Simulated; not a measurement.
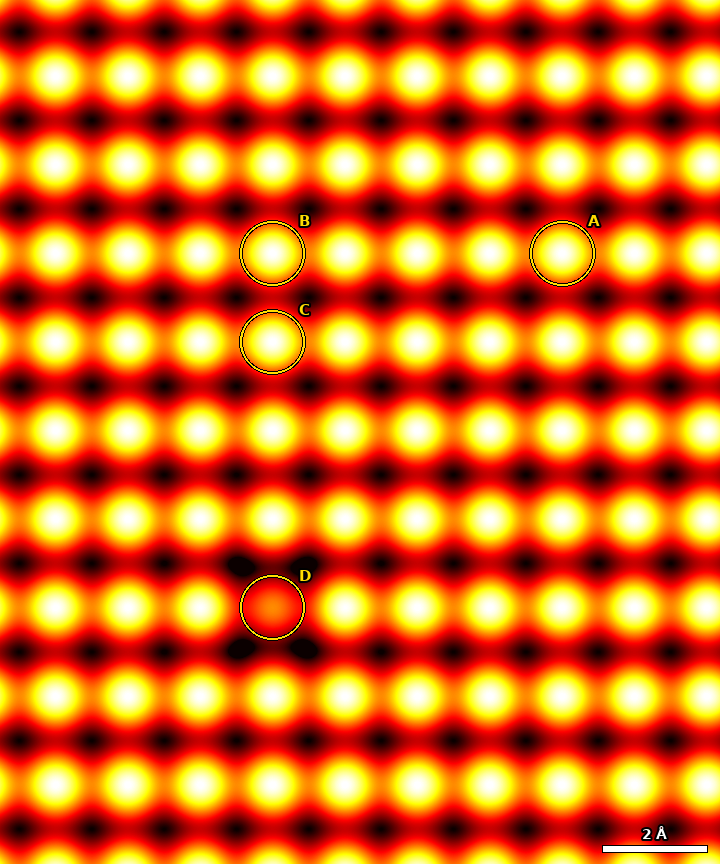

HAADF-like image of P (Pm-3m, No. 221) along [211]. Simulation: incoherent imaging, intensity Z^1.7 per atom, probe width 0.99 Å, thin sample. The probe carries 15 % of its weight in a tail 2.5 times as wide. The display is stretched by a gamma of 0.65; percentages refer to the linear signal.

The sample is 2 repeats (11.9 Å) thick. One point defect was put into the perfect crystal, without relaxing the atoms around it. Brightness is counted from the darkest point of the image. Host structure: the end point of a relaxation with DFT r2SCAN, scalar-relativistic, plane waves, PAW; the starting structure was generated, so it need not be a known form of this composition.

> Which ringed column holds the defect, and does it scatter more or less than its equals?

D; it scatters less. The column holds 2 atoms (P) through the sample, and one P atom is missing, so its peak drops to about 40 % of that of its equals.

Cost: the r2SCAN cell relaxation behind this took 12 s of wall time on one thread (processor not recorded). The program was a development build.
